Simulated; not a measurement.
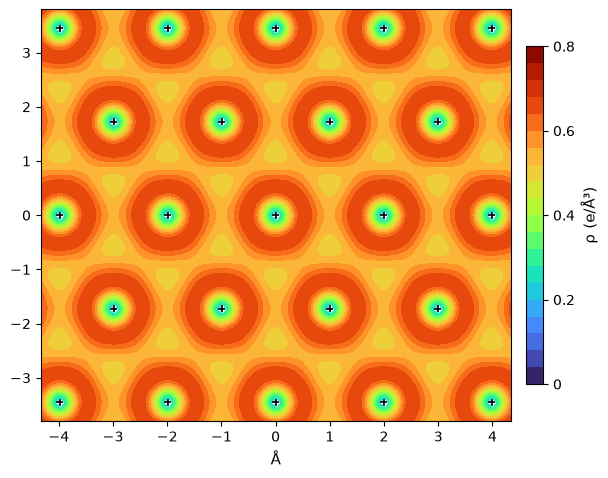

The valence charge density (pseudo) on a plane through atoms (crosses mark nuclei in the plane).

All numbers below come from DFT, r2SCAN, plane waves (500 eV) with PAW, scalar-relativistic.

Candidates:
A. Ba, a = 7.22 Å, b = 7.22 Å, c = 4.24 Å, α = 90.00°, β = 90.00°, γ = 120.00°. Space group P6/mmm; set up as Ba, omega (AlB2-type); a generated structure, not necessarily the stable one; changed on purpose from its base cell (volume × 0.96).
B. B, a = 2.82 Å, b = 2.82 Å, c = 2.82 Å, α = 90.00°, β = 90.00°, γ = 90.00°. Space group Fm-3m; set up as B, fcc; a generated structure, not necessarily the stable one; changed on purpose from its base cell (volume × 0.96); computed pressure about 12 GPa in this cell; computed without spin polarisation.
C. In, a = 4.65 Å, b = 4.65 Å, c = 4.65 Å, α = 90.00°, β = 90.00°, γ = 90.00°. Space group Fm-3m; set up as In, fcc; a generated structure, not necessarily the stable one; changed on purpose from its base cell (volume × 0.96); computed pressure about 2 GPa in this cell; computed without spin polarisation.

> Which system is this?

Candidate B: B on the (111) plane of the conventional cell, which holds B. B–B (1.99 Å): ρ is about 0.55 e/Å³ halfway.

Timing: 3 timed runs behind this (r2SCAN equation of state) took 5.8 to 54 s of wall time each, on one thread of Intel Xeon Platinum 8259CL (Skylake/Cascade Lake). Launch command: `dft run input.yaml --threads 1 --pin off --max-ram 3584MiB --backend cpu --events-out ev --progress --plain --runs-dir out`. The hosts were shared with other jobs. The program was a development build.
